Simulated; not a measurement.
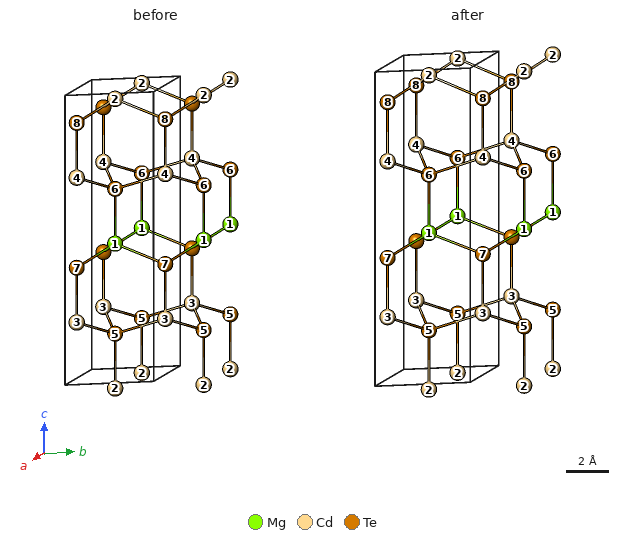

The structure of solid MgCd$_{3}$Te$_{4}$ (a generated structure, set up in P3m1) (coarse preliminary run) before (left) and after (right) a relaxation, at one scale.

A ball-and-stick model of the cell of the calculation, repeated 2 × 2 × 1 with one cell outlined, seen slightly off an axis.

These are results of DFT PBE, scalar-relativistic, plane waves, PAW, not measurements.

Input file:
```yaml
crystal:
  lattice:
    - [4.32631839, 0.0, 0.0]
    - [-2.1631592, 3.74670163, 0.0]
    - [0.0, 0.0, 14.02043404]
  atoms:
    - { symbol: Mg, position: [0.33333333, 0.66666667, 0.49799559] }
    - { symbol: Cd, position: [0.33333333, 0.66666667, 0.99799559] }
    - { symbol: Cd, position: [0.66666667, 0.33333333, 0.24799559] }
    - { symbol: Cd, position: [0.66666667, 0.33333333, 0.74799559] }
    - { symbol: Te, position: [0.33333333, 0.66666667, 0.18700442] }
    - { symbol: Te, position: [0.33333333, 0.66666667, 0.68700442] }
    - { symbol: Te, position: [0.66666667, 0.33333333, 0.43700442] }
    - { symbol: Te, position: [0.66666667, 0.33333333, 0.93700442] }
basis:
  ecutwfc: 420
kpoints:
  mp_grid: { grid: [6, 6, 2] }
hamiltonian:
  xc: pbe
scf:
  occupations: { method: gaussian, width: 0.1 }
  lower_state_search: "off"
output:
  forces: true
  stress: true
  eigenvalues: true
relax:
  adjacent_minimum: "off"
  f_tol: 0.04
  max_steps: 70
  cell: { stress_tol: 0.4 }
```

Command:
```bash
dft run input.yaml --threads 1 --pin off --max-ram 2560MiB --backend cpu --events-out ev --progress --plain --runs-dir out
```

### What changed between the two?

The atom that moves furthest relative to the cell is Te6 (0.065 Å along −c). By element the largest moves are Te 0.065 Å, Cd 0.053 Å, Mg 0.013 Å. Cell: a = b 4.326 → 4.652 Å (+7.5 %), c 14.020 → 15.213 Å (+8.5 %). Volume +25.5 %. Some distances before and after: Cd2–Te8 2.640 → 2.856 Å, Cd2–Te5 2.650 → 2.864 Å, Mg1–Te7 2.640 → 2.824 Å, Mg1–Te6 2.650 → 2.824 Å. The space group stays P3m1 (No. 156). Over 3 accepted moves (4 points after the start) the energy falls by 2.101 eV per cell of the calculation. Largest force component: 0.61 eV/Å at the start, 0.013 eV/Å at the end. Pressure: 13.94 GPa at the start and 0.18 GPa at the end. At 1 point the geometry stayed and the basis and grid were re-selected for the new cell (energy shift of 11.8 meV per cell of the calculation at most each time).

Time and hardware: the PBE cell relaxation behind this (8 atoms in its input) needed 49 s of wall time on one thread of AMD EPYC 9R45 (Zen 5), with a peak memory of 0.66 GiB. The host was shared, and the program was a development build.
